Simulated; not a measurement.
# B: what the fields show

```
B
1.0
     1.71191    0.00000    0.00000
    -0.85595    1.48256    0.00000
     0.00000    0.00000    8.10009
B
2
Direct
  0.66667 0.33333 0.25000
  0.33333 0.66667 0.75000
```

Space group P6₃/mmc; a structure generated by program, which may or may not match a known phase.

Theory: DFT PBE, scalar-relativistic, plane waves, PAW.

In a PAW calculation such maps are meaningful between the atoms, not at the nuclei.

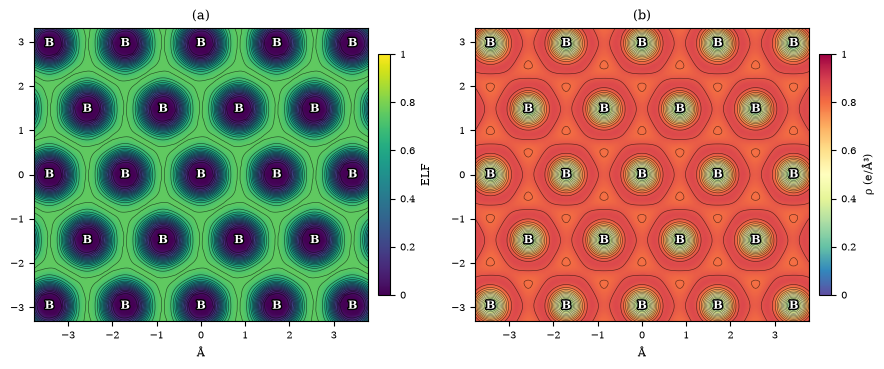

Figure 1. (a) ELF; (b) valence charge density (pseudo) on the (001) plane of the conventional cell.

**What does the map show?**

- The section cuts through B sites.
- B–B (1.71 Å): the density is about 0.83 e/Å³ at the midpoint; the ELF peaks at about 0.75 between the atoms.
- Between the atoms the lowest density in this plane is 0.79 e/Å³.

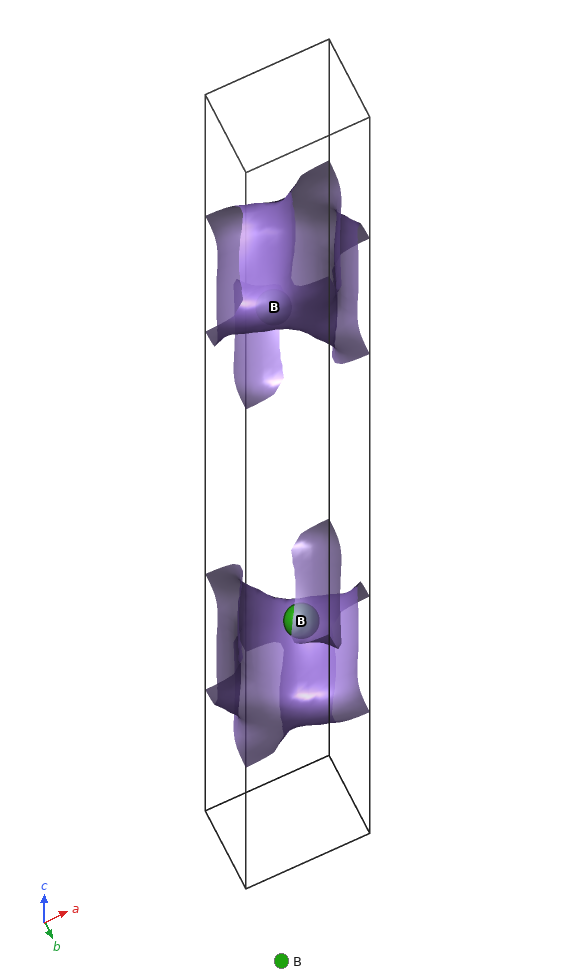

Figure 2. Isosurface of the ELF at 0.65 (purple), seen at an oblique angle. Only the valence region is drawn (cores and ρ < 0.01 e/Å³ removed).

**Where are the electrons localised?**

At this value the surface marks out sheets that run through the cell in two directions, counted in one cell of 2 atoms. Regions shared between cells count once. There are no localised bonds or lone pairs at this value.

**Does the calculation give a band gap?**

It has no gap at the Fermi level in this calculation.

Cost: the PBE single point behind this (2 atoms in its input) took 59 s (wall time) on one thread of Intel Xeon at 2.5 GHz (Skylake/Cascade Lake), with a peak memory of 0.43 GiB. Launch command: `dft run input.yaml --threads 1 --pin off --max-ram 2560MiB --backend cpu --events-out ev --progress --plain --runs-dir out`. The host was shared, and the program was a development build.
